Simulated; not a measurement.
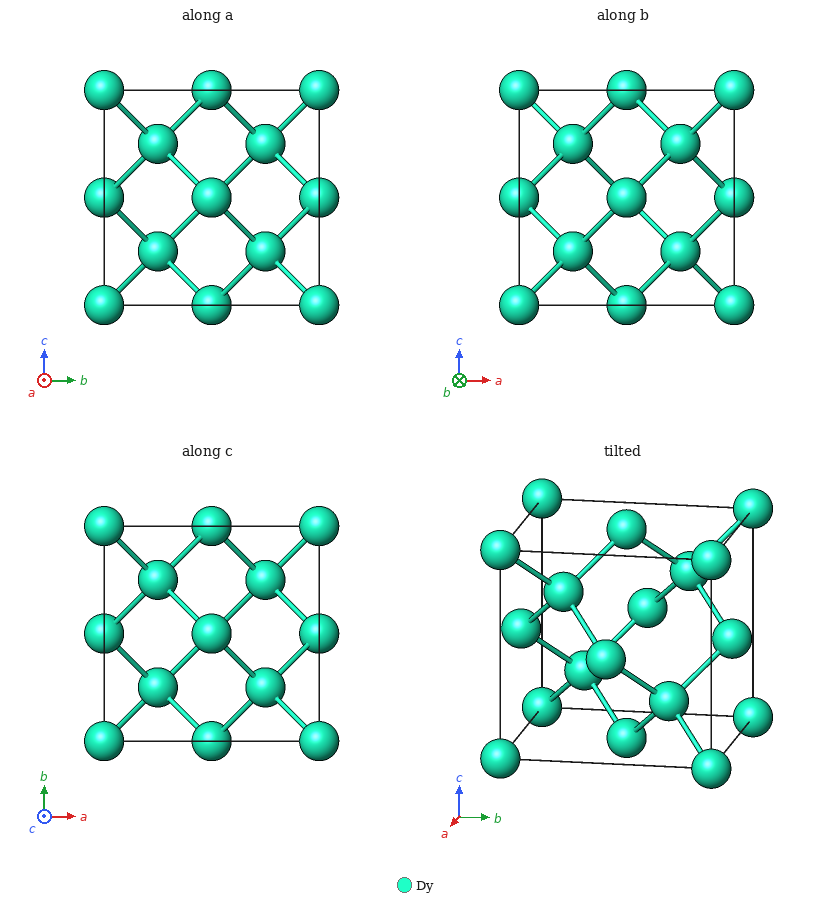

An orthographic ball-and-stick view of the structure, along the a axis, along the b axis, along the c axis and slightly off an axis. The outline marks the conventional unit cell.

Lattice parameters: a = 6.5446 Å, b = 6.5446 Å, c = 6.5446 Å, α = 90.000°, β = 90.000°, γ = 90.000°.

**From the views, write a CIF with its space group and independent sites.**

```cif
data_structure
_symmetry_space_group_name_H-M 'F d -3 m :1'
_symmetry_Int_Tables_number 227
_cell_length_a 6.5446
_cell_length_b 6.5446
_cell_length_c 6.5446
_cell_angle_alpha 90.000
_cell_angle_beta 90.000
_cell_angle_gamma 90.000
_cell_volume 280.32
loop_
_atom_site_label
_atom_site_type_symbol
_atom_site_symmetry_multiplicity
_atom_site_Wyckoff_symbol
_atom_site_fract_x
_atom_site_fract_y
_atom_site_fract_z
_atom_site_occupancy
Dy1 Dy 8 a 0.0000 0.5000 0.5000 1
```

Source of the structure: a structure type filled with this element by a generator (whether the element takes this form wasn't checked). The cell was then strained or its atoms displaced on purpose. It was run through an electronic-structure code as a DFT input.

Time and hardware: the run behind this (2 atoms in its input) took 2.4 min on one thread (processor not recorded). The program was a development build.
